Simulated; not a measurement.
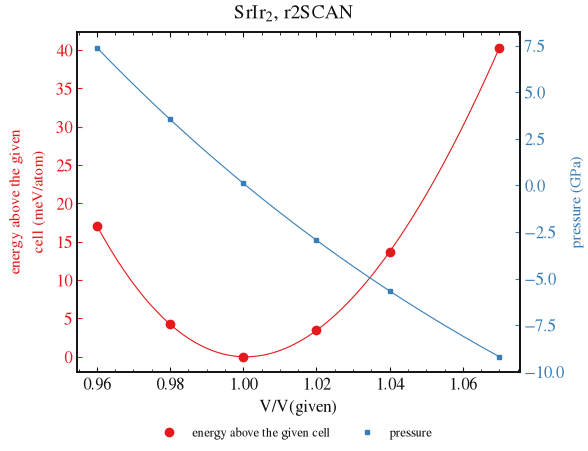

Figure. Energy above the given cell and pressure against V/V(given) for SrIr₂, space group Fd-3m (No. 227) (cell built by us, not taken from a database).

V(given) is 18.97 Å³/atom.

A third-order Birch–Murnaghan fit gives V0 = 18.99 Å³/atom, B0 = 161 GPa and B′ = 4.8. The energy above the given cell is 17.11 meV/atom at V/V(given) 0.96 and 40.33 meV/atom at 1.07; the lowest computed point is at V/V(given) 1.00 (0.00 meV/atom), and no other minimum shows among the points. The pressure falls from 7.4 GPa at V/V(given) 0.96 to −9.2 GPa at 1.07, and changes sign near 1.00. The solid is metallic at every point.

How it was computed, with an electronic-structure code: plane-wave density functional theory, PAW datasets, Gaussian smearing 0.05 eV: equation of state, the given cell scaled in volume with shape and atoms relaxed at each volume (as far as symmetry leaves them free); third-order Birch-Murnaghan fit. Level: r2SCAN, no spin polarisation.

- PAW set: soft_2
- wave cutoff: 500 eV
- k mesh: 6×6×6
- symmetry use: detected

Cell as given: a = 5.440 Å, b = 5.440 Å, c = 5.440 Å, α = 60.00°, β = 60.00°, γ = 60.00°; 6 atoms.

Input of one of the runs behind the figure:
```
crystal:
  lattice:
    - [0.0, 3.8722634372, 3.8722634372]
    - [3.8722634372, 0.0, 3.8722634372]
    - [3.8722634372, 3.8722634372, 0.0]
  atoms:
    - { symbol: Sr, position: [0.75, 0.75, 0.75] }
    - { symbol: Sr, position: [0.5, 0.5, 0.5] }
    - { symbol: Ir, position: [0.125, 0.125, 0.125] }
    - { symbol: Ir, position: [0.625, 0.125, 0.125] }
    - { symbol: Ir, position: [0.125, 0.625, 0.125] }
    - { symbol: Ir, position: [0.125, 0.125, 0.625] }
basis:
  ecutwfc: 500
  ecutrho_ratio: 4
kpoints:
  mp_grid: { grid: [6, 6, 6] }
hamiltonian:
  xc: r2scan
scf:
  occupations: { method: gaussian, width: 0.05 }
output:
  forces: true
  stress: true
  eigenvalues: true
```

Command:
```bash
dft run input.yaml --threads 4 --pin off --max-ram 7168MiB --backend cpu --events-out ev --progress --plain --runs-dir out
```

Cost: 6 of the runs behind this (r2SCAN single point; inputs of 6 atoms) needed 2.1 to 19 s of wall time each (median 2.4 s), on 4 threads of Intel Xeon Platinum 8488C (Sapphire Rapids). The hosts were shared, and the program was a development build.
